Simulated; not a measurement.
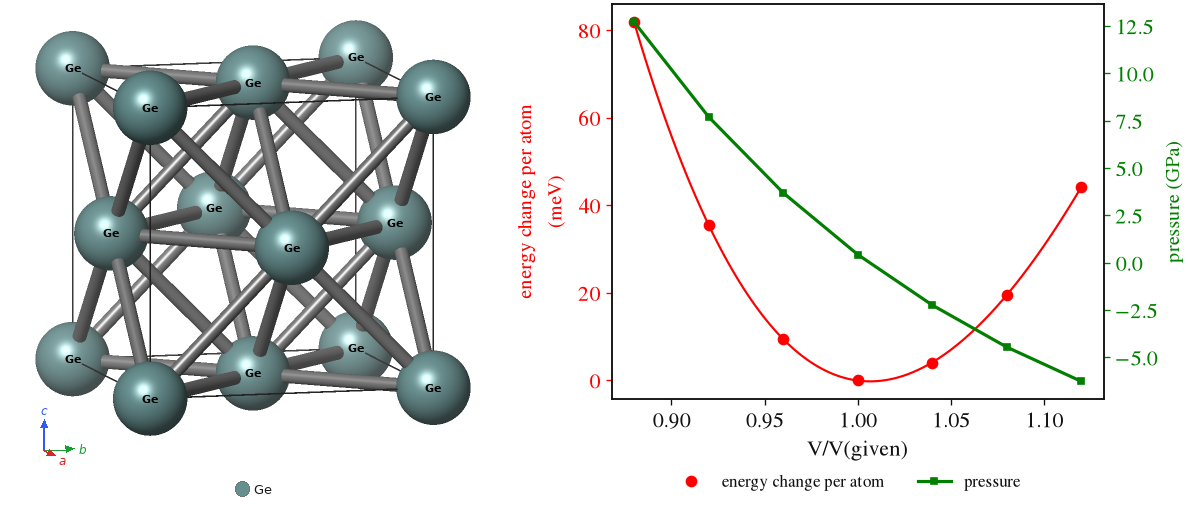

The figure shows the energy change per atom and pressure against V/V(given) for Ge, space group Fm-3m (No. 225). The conventional cell is drawn beside the plot.

The given structure:
```xyz
1
Lattice="0.0000 2.0997 2.0997 2.0997 0.0000 2.0997 2.0997 2.0997 0.0000" Properties=species:S:1:pos:R:3 pbc="T T T"
Ge    0.0000    0.0000    0.0000
```

How it was computed, with an electronic-structure code: plane-wave DFT, scalar-relativistic PAW made under PBE with cores redone for the functional, no dispersion; the given relaxed cell is scaled uniformly, energy at zero smearing counts from the unscaled cell, pressure at the given Fermi-Dirac smearing is positive in compression. Level: PBEsol, no spin polarisation.

- wave cutoff: 420 eV
- smearing width: 0.1 eV
- k mesh: 15×15×15

V(given) is 18.51 Å³/atom.

> How stiff is the solid, and where is its volume at rest?

A third-order Birch–Murnaghan fit gives V0 = 18.64 Å³/atom, B0 = 71.7 GPa and B′ = 3.9.

> What does the pressure do across the range?

It falls from 12.71 GPa at V/V(given) 0.88 to −6.27 GPa at 1.12, and changes sign near 1.01.

Timing: 7 timed runs behind this (PBEsol equation of state) took 0.75 to 0.95 s of wall time each (median 0.89 s), on 2 threads of Arm Neoverse V2. The hosts were shared with other jobs. The program was a development build.
